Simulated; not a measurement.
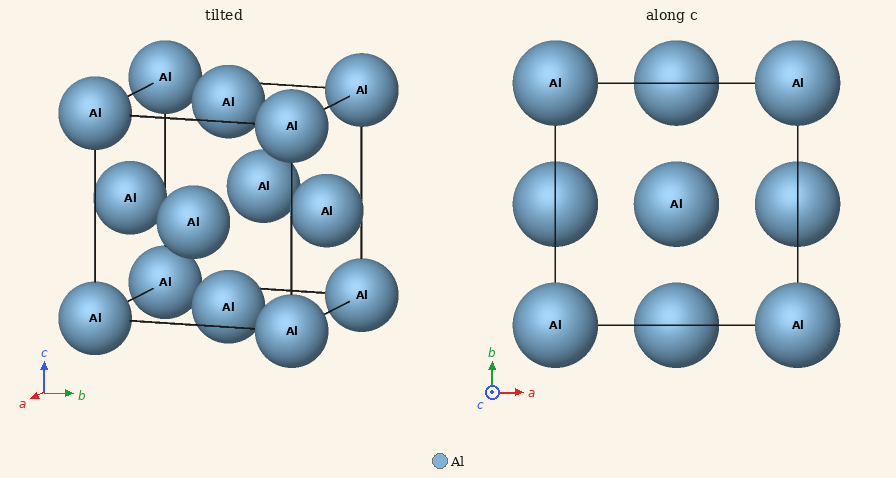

We look at a spheres-only model of the crystal slightly off an axis and along the c axis. The outline marks the conventional unit cell.

Al, face-centred cubic (Cu type), space group Fm-3m (No. 225), a = 4.040 Å, b = 4.040 Å, c = 4.040 Å, α = 90.00°, β = 90.00°, γ = 90.00°. Origin of the cell: a random cell made by a generator, so it need not be a real form of the element. Earlier steps of the study, as a rule a relaxation of our own, may have changed the cell and positions, so they can lie some per cent off the listed ones. It was the input of a calculation with the program.

This one geometry was computed with an electronic-structure code (DFT, plane waves, PAW) at three levels of theory: PBE, PBEsol and r2SCAN.

Which level gives the highest pressure at this volume, and what does that say about its equilibrium volume?

Answer. Highest: PBE (0.0 GPa), which points to the largest equilibrium volume. Lowest, with the smallest volume: r2SCAN (-3.0 GPa). Levels within 0.5 GPa of each other can't be told apart.

How does the band gap change with the level of theory?

Answer. All levels give a metal.

Collect the results in a table.

Answer.
| level | cutoff (eV) | k-mesh of the run's cell | gap (eV) | pressure (GPa) |
| --- | --- | --- | --- | --- |
| PBE | 420 | 28×28×28 | metal | 0.0 |
| PBEsol | 420 | 28×28×28 | metal | -1.5 |
| r2SCAN | 500 | 28×28×28 | metal | -3.0 |

Gaps are taken on the k-mesh, the band path or extra points of each run.

Wall time of the runs: PBEsol single point, 60 s; PBE single point, 62 s; r2SCAN single point, 1.8 min. They ran on one thread of Intel Xeon at 2.7 GHz. Launch command: `dft run input.yaml --threads 1 --pin off --max-ram 2560MiB --backend cpu --events-out ev --progress --plain --runs-dir out`. Each time covers all that its run computed. The hosts were shared with other jobs. The program was a development build.
